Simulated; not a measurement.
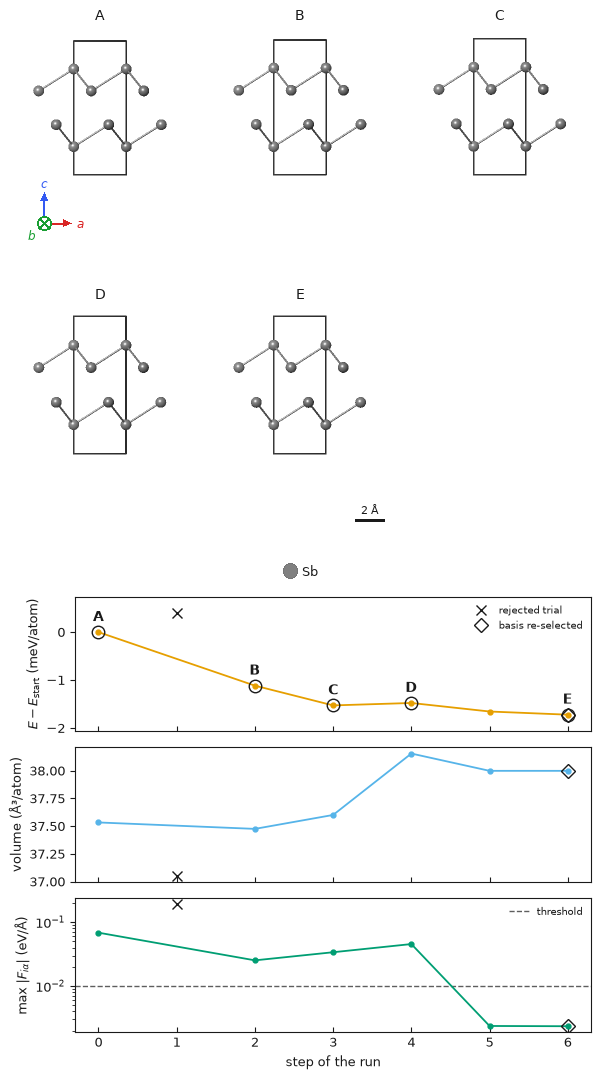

Frames of a relaxation of solid Sb (a generated structure, set up in P-3m1), marked on the history of the run. A ball-and-stick model of the cell of the calculation, seen along the b axis.

These are results of DFT PBE, scalar-relativistic, plane waves, PAW, not measurements.

The input:
```yaml
crystal:
  lattice:
    - [4.2862291346, 0.0, 0.0]
    - [-2.1431145673, 3.711983317, 0.0]
    - [0.0, 0.0, 9.4363125016]
  atoms:
    - { symbol: Sb, position: [0.0, 0.0, 0.7906211458] }
    - { symbol: Sb, position: [0.0, 0.0, 0.2093788542] }
    - { symbol: Sb, position: [0.3333333333, 0.6666666667, 0.6262165183] }
    - { symbol: Sb, position: [0.6666666667, 0.3333333333, 0.3737834817] }
basis:
  ecutwfc: 420
kpoints:
  mp_grid: { grid: [12, 12, 4] }
hamiltonian:
  xc: pbe
scf:
  occupations: { method: gaussian, width: 0.01 }
output:
  forces: true
  stress: true
  eigenvalues: true
  write_density: true
  write_potential: true
  elf: true
  volumetric_format: npy
relax:
  adjacent_minimum: "off"
  f_tol: 0.01
  max_steps: 80
  cell: { stress_tol: 0.05 }
```

Launched with:
```bash
dft run input.yaml --threads 1 --pin off --max-ram 2560MiB --backend cpu --events-out ev --progress --plain --runs-dir out
```

Q: Describe the path.

A: The energy falls by 1.7 meV per atom in 4 accepted moves (6 points after the start). The largest force component goes from 0.069 to 0.0023 eV/Å. Pressure: 0.02 GPa at the start and 0.01 GPa at the end. The line search rejected the trial step at point 1 of the run, counted from 0. The SCF was repeated once at an unchanged geometry on a basis and grid sized afresh for the cell, which shifted the energy by 0.1 meV per atom at most. The largest moves relative to the cell, 0.014 Å, are those of Sb1 and Sb2. Sb2 goes along +c. Cell: a = b 4.286 → 4.252 Å (−0.8 %), c 9.436 → 9.706 Å (+2.9 %). Volume +1.2 %. Among the contacts that change: Sb1–Sb3 2.921 → 2.917 Å. The space group stays P-3m1 (No. 164). The run took 2.9 min on 1 thread of Arm Neoverse V1, with other jobs on the host, peak memory 0.55 GiB. Energy changes below include the shifts from bases selected anew. From step 0 to 2: volume −0.2 %, energy −1.1 meV per atom. From step 2 to 3: volume +0.3 %, energy −0.4 meV per atom. From step 3 to 4: Sb atoms move most (0.02 Å), volume +1.5 %, energy +0.1 meV per atom. From step 4 to 6: volume −0.4 %, energy −0.2 meV per atom.
